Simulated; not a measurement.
System: fluorite-type HfO₂, space group Fm-3m (No. 225), 3 atoms in the primitive cell, relaxed with r2SCAN; unstrained, cubic a = 5.058 Å. All lengths are scaled by the strain listed; symmetry fixes the atoms. Points keep the names and reduced coordinates of the unstrained primitive cell. r2SCAN, built-in PAW set, no spin polarisation, no spin-orbit coupling, 8×8×8 k mesh, 500 eV cutoff, fixed occupations.

At 0 % the lowest conduction levels at the points plotted lie 4.30 eV (X), 4.42 eV (Γ), 4.81 eV (U) and 5.12 eV (L) above the valence top at X.

> How does each level move from −4 % to +4 %?

X falls by 0.65 eV, Γ falls by 0.57 eV, U falls by 0.80 eV and L falls by 0.89 eV. Straight lines through the points have slopes of −81 at X, −72 at Γ, −100 at U and −111 at L (meV for each 1 % of strain).

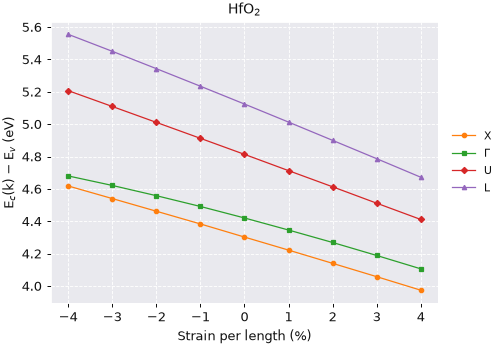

Lowest conduction level at each named k point, counted from the valence-band top at X. The names follow the standardised cell of this lattice; in reduced coordinates of the cell that was run, X is (0.5, 0, 0.5), U is (0.625, 0.25, 0.625) and L is (0.5, 0.5, 0.5).

| strain | X (eV) | Γ (eV) | U (eV) | L (eV) |
| --- | --- | --- | --- | --- |
| −4 % | 4.62 | 4.68 | 5.21 | 5.56 |
| −3 % | 4.54 | 4.62 | 5.11 | 5.45 |
| −2 % | 4.46 | 4.56 | 5.01 | 5.34 |
| −1 % | 4.38 | 4.49 | 4.91 | 5.23 |
| 0 % | 4.30 | 4.42 | 4.81 | 5.12 |
| +1 % | 4.22 | 4.35 | 4.71 | 5.01 |
| +2 % | 4.14 | 4.27 | 4.61 | 4.90 |
| +3 % | 4.06 | 4.19 | 4.51 | 4.79 |
| +4 % | 3.97 | 4.11 | 4.41 | 4.67 |

Spin-orbit coupling is left out, which matters for Hf. The PAW data sets were made with another functional. LDA, GGA and most meta-GGA functionals understate gaps. The usual form of HfO2 is monoclinic (baddeleyite).

Cost: 9 timed runs behind this (r2SCAN single point; inputs of 3 atoms) took 1.6 to 2.5 s of wall time each (median 1.8 s), on 2 to 4 threads of AMD EPYC 7R13 (Zen 3) or Intel Xeon at 2.7 GHz. Launch command of the longest: `dft run input.yaml --threads 4 --pin off --max-ram 4608MiB --backend cpu --events-out ev --progress --plain --runs-dir out`. The hosts were shared, and the program was a development build.
